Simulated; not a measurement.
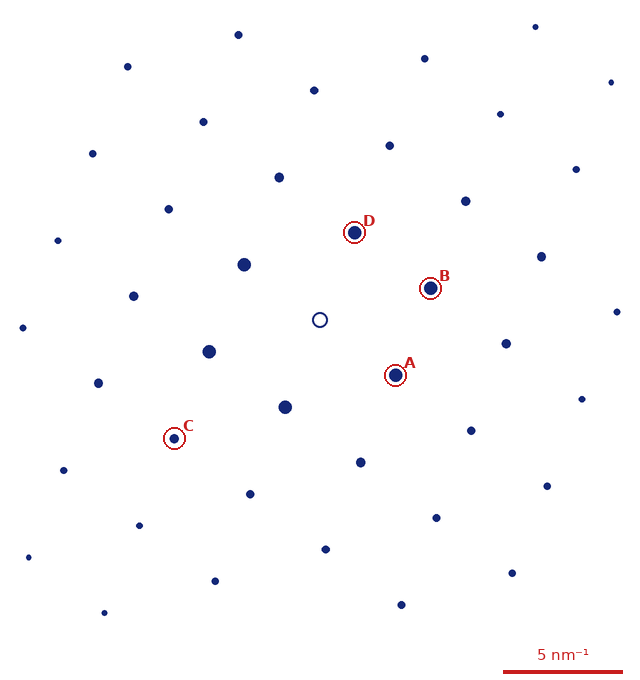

The pattern is a kinematic simulation for 300 kV electrons (no multiple scattering; isotropic B = 0.3 Å²). The zone axis points towards the electron source and the pattern is seen from the source side.

Crystal: ThSi2Rh2, space group I4/mmm (No. 139), a = 4.119 Å, c = 10.154 Å. Structure: the geometry relaxed at fixed volume with the program, DFT PBE, scalar-relativistic, plane waves, PAW.

Spot A is indexed -1 -1 2 and spot B 0 -2 0.

Question: What are the indices of the remaining marked spots?

Answer: C = A − 2B = -1 3 2 (d = 1.262 Å). D = −A + B = 1 -1 -2 (d = 2.526 Å).

Question: Find the zone axis.

Answer: The cross product of A and B is parallel to [201]; every spot obeys hu + kv + lw = 0.

Timing: the PBE fixed-volume relaxation behind this (5 atoms in its input) took 4.4 s of wall time on 8 threads of Intel Xeon 6975P-C (Granite Rapids), with a peak memory of 0.65 GiB. The host was shared with other jobs. The program was a development build.
